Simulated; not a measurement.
```
C
1.0
     1.62357    0.00000    0.00000
     0.00000    1.62357    0.00000
     0.00000    0.00000    8.14328
C
2
Direct
  0.50000 0.50000 0.00000
  0.00000 0.00000 0.50000
```

Space group I4/mmm; a structure generated by program, which may or may not match a known phase.

These are results of an electronic-structure code, DFT PBE, scalar-relativistic, plane waves, PAW, not measurements.

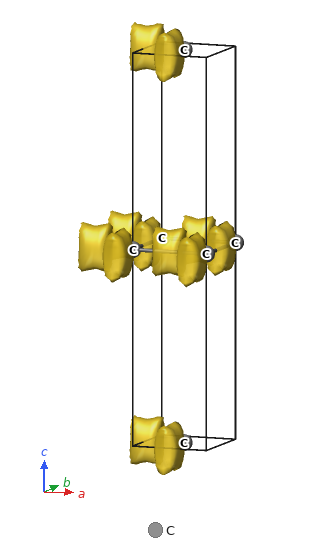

C. Isosurface of the ELF at 0.75 (yellow), seen slightly off an axis. Only the valence region is drawn (cores and ρ < 0.01 e/Å³ removed). Sticks mark near contacts.

Core electrons are frozen (PAW), and the valence fields are smoothed inside the atomic spheres.

Where are the electrons localised?

The ELF exceeds this value in four regions between bonded C–C atoms, counted in one cell of 2 atoms. Regions shared between cells count once.

Values along some short contacts:
C–C (1.62 Å): the ELF peaks at about 0.85 between the atoms.

Does the calculation give a band gap?

It is gapless in this calculation (a metal or semimetal).

Cost: the PBE cell relaxation behind this needed 3.8 min of wall time on one thread of Intel Xeon at 2.5 GHz (Skylake/Cascade Lake), with a peak memory of 1.1 GiB. The host was shared with other jobs. The program was a development build.
